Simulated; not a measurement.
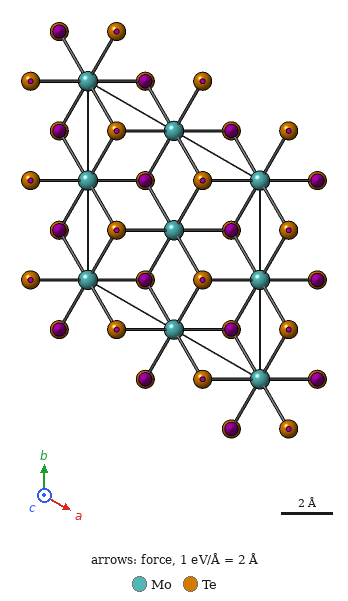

Starting geometry of a slab of composition Te₂Mo with the computed forces as purple arrows. Style: ball-and-stick. Shown: the 2 × 2 repeat of the cell, outlined in the plane, without the vacuum, along the c axis.

Theory: DFT PBE+D3(BJ), scalar-relativistic, plane waves, PAW. (plane-wave cutoff 420 eV; k-point mesh 12 × 12 × 1; occupations gaussian; smearing width 0.01 eV; no spin polarisation; cell and atoms relaxed; force threshold 0.005 eV/Å; at most 80 steps)

What follows when this structure is relaxed?

Answer. It isn't relaxed: the largest force vector, on Te atoms, is 0.57 eV/Å. Measured relative to the changing cell, the final displacements run against the starting forces (cosine between the two patterns −1.00). The largest moves relative to the cell and the layer's centre, 0.19 Å, are those of Te atoms. Mo stays in place. In the plane the drawn cell goes a 7.941 → 6.890 Å (−13.2 %), b 7.941 → 6.890 Å (−13.2 %). Near-neighbour distances that change, for instance: Te–Te 3.970 → 3.445 Å, Mo–Te 2.844 → 2.735 Å. Among the angles between lasting bonds that change: Mo–Te–Mo 88.5° → 78.1°, Te–Mo–Te 91.5° → 101.9°, Te–Mo–Te 88.5° → 78.1°. Over 6 accepted moves (7 points after the start) the energy falls by 0.765 eV per cell of the calculation. Largest force component: 0.57 eV/Å at the start, 0.00057 eV/Å at the end. The SCF was repeated once at an unchanged geometry on a basis and grid sized afresh for the cell, which shifted the energy by 2.5 meV per cell of the calculation at most.

Timing: a run of the PBE+D3(BJ) cell relaxation behind this (3 atoms in its input) took 29 s of wall time on 2 threads of AMD EPYC 9R45 (Zen 5), with a peak memory of 0.8 GiB. Command: `dft run input.yaml --threads 2 --pin off --max-ram 5120MiB --backend cpu --events-out ev --progress --plain --runs-dir out`. The host was shared with other jobs. The program was a development build.
